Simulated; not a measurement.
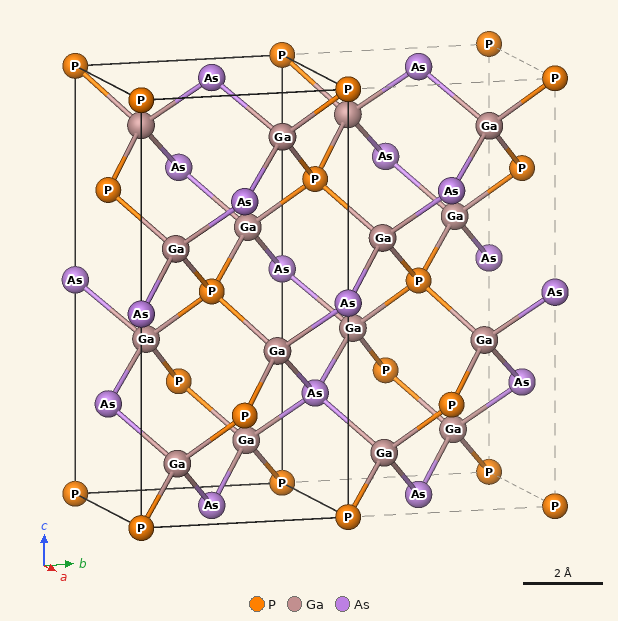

A ball-and-stick picture of a crystal structure, seen slightly off an axis. The picture spans 1×2×1 cells, one conventional unit cell being drawn with solid lines.

Ga2AsP, space group I-42d (No. 122), a = 5.56 Å, b = 5.56 Å, c = 11.11 Å, α = 90.00°, β = 90.00°, γ = 90.00°.

Level of theory and settings: difference of finished runs, DFT, PBE, plane waves, PAW, a 420 eV plane-wave basis.

What is the electronic character?

Answer. A semiconductor at this level, with a gap of 1.13 eV.

The structure comes from a structure type filled with these elements by a generator (whether the compound takes this form wasn't checked). Earlier steps of the study, as a rule a relaxation of our own, may have changed the cell and positions, so they can lie some per cent off the listed ones. It went into a calculation with the program.
